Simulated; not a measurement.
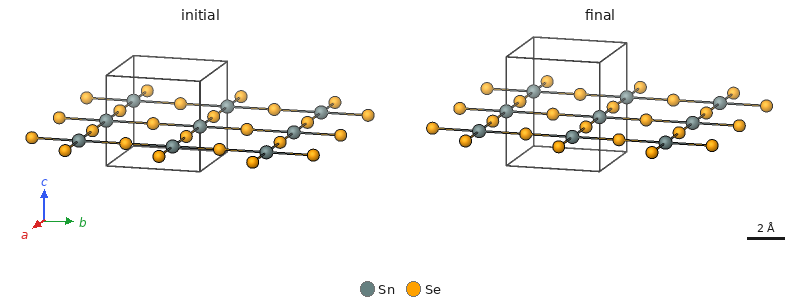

The structure of a crystal of SnSe2 (a generated structure, set up in P4/mmm) before (left) and after (right) a relaxation, at one scale.

Style: ball-and-stick. Shown: the cell of the calculation, repeated 2 × 2 × 1 with one cell outlined, slightly off an axis.

Computed with an electronic-structure code, DFT PBE, scalar-relativistic, plane waves, PAW. Set-up: plane-wave cutoff 420 eV; k-point mesh 10 × 10 × 10; occupations gaussian; smearing width 0.1 eV; no spin polarisation; cell and atoms relaxed; force threshold 0.01 eV/Å; at most 80 steps.

Q: What changed between the two?

A: After 8 accepted moves (10 points after the start) the energy has fallen by 7.9 meV per atom. All forces vanish by symmetry, so only the cell relaxes. Pressure: −0.41 GPa at the start and 0.01 GPa at the end. The SCF was repeated twice at an unchanged geometry on a basis and grid sized afresh for the cell, which shifted the energy by 0.9 meV per atom at most. No atom moves by more than 0.005 Å relative to the cell. The volume changes by +18.9 %, with a = b 5.303 → 5.267 Å (−0.7 %), c 5.019 → 6.048 Å (+20.5 %). Among the contacts that change: Se–Sn 2.651 → 2.634 Å. The space group stays P4/mmm (No. 123). Cost: 2.4 min on 1 thread of AMD EPYC 9R45 96-Core Processor (Zen 5), with other jobs on the host, peak memory 0.76 GiB.

Limits of the set-up: without a dispersion correction the spacing of layers or molecules that only dispersion holds together is unreliable.
